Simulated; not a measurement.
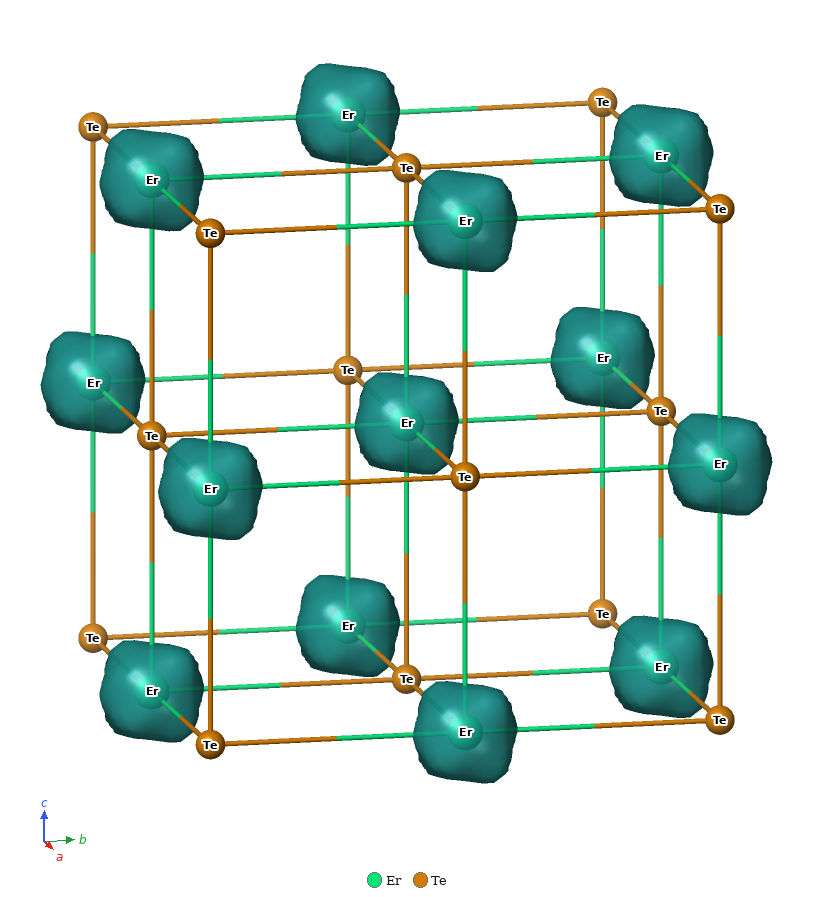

ErTe. Isosurfaces of the magnetisation density (up minus down) at +0.6 (teal) and −0.6 e/Å³ (pink), seen slightly off an axis. Sticks mark near contacts.

Space group Fm-3m; started from the rocksalt prototype; computed pressure about 8 GPa in this cell; the SCF solution may not be the lowest one; Hubbard U of 4 eV on Er f only; spin-polarised.

These are results of DFT PBE+U, scalar-relativistic, plane waves, PAW, not measurements.

In a PAW calculation such maps are meaningful between the atoms, not at the nuclei.

Where is the spin, and how is it ordered?

The largest spin moments sit on Er: +2.1 μB (×4) in one cell of 8 atoms: parallel main moments, as the calculation's own cell holds one site of this kind. The cell of the calculation (2 atoms) carries 2.1 μB of net spin moment. Only one sign reaches the isovalue.

Run time: the PBE+U single point behind this (2 atoms in its input) took 15 s of wall time on 4 threads of Intel Xeon 6975P-C (Granite Rapids), with a peak memory of 1.7 GiB. The host was shared, so the time is rough. The program was a development build.
